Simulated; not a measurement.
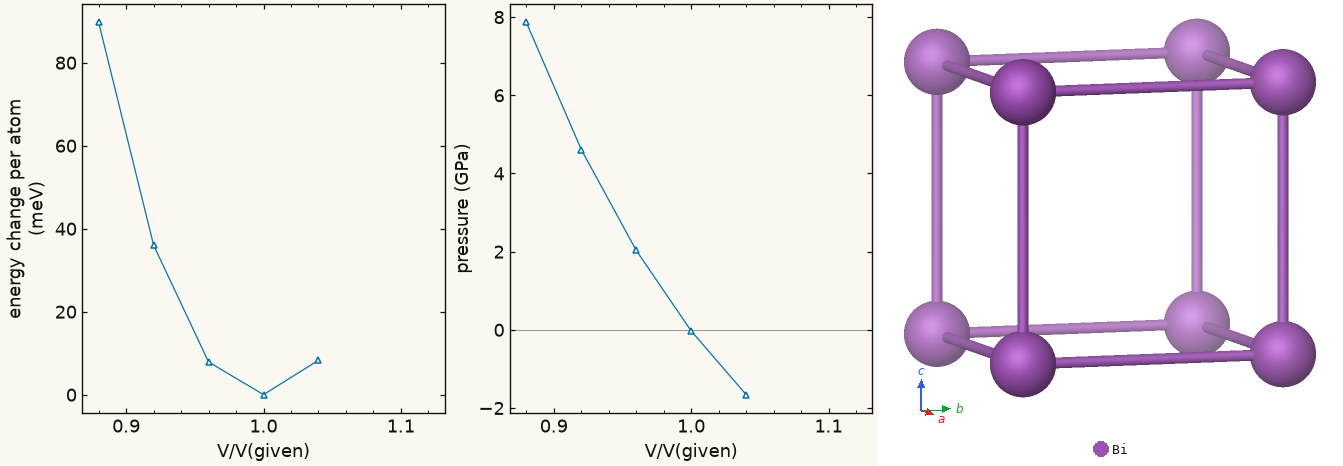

Plotted: energy change per atom and pressure against V/V(given) for Bi, space group Pm-3m (No. 221). The conventional cell is drawn beside the plot.

Structure:
```yaml
crystal:
  lattice:
    - [3.27740, 0.00000, 0.00000]
    - [0.00000, 3.27740, 0.00000]
    - [0.00000, 0.00000, 3.27740]
  atoms:
    - { symbol: Bi, position: [0.00000, 0.00000, 0.00000] }
```

Method: plane-wave DFT, scalar-relativistic PAW made under PBE with cores redone for the functional, no dispersion; the given relaxed cell is scaled uniformly, energy at zero smearing counts from the unscaled cell, pressure at the given Fermi-Dirac smearing is positive in compression. Level: PBE, no spin polarisation.

wave cutoff 420 eV; smearing width 0.1 eV; k mesh 16×16×16.

V(given) is 35.20 Å³/atom.

The points at V/V(given) 1.08 and 1.12 are left out of the plot. What values does the calculation give there?

| V/V(given) | energy change per atom (meV) | pressure (GPa) |
| --- | --- | --- |
| 1.08 | 29.40 | −2.97 |
| 1.12 | 60.75 | −4.00 |

Run times: 7 timed runs behind this (PBE equation of state) took 5.3 to 6.3 s of wall time each (median 5.6 s), on one thread (processor not recorded). The program was a development build.
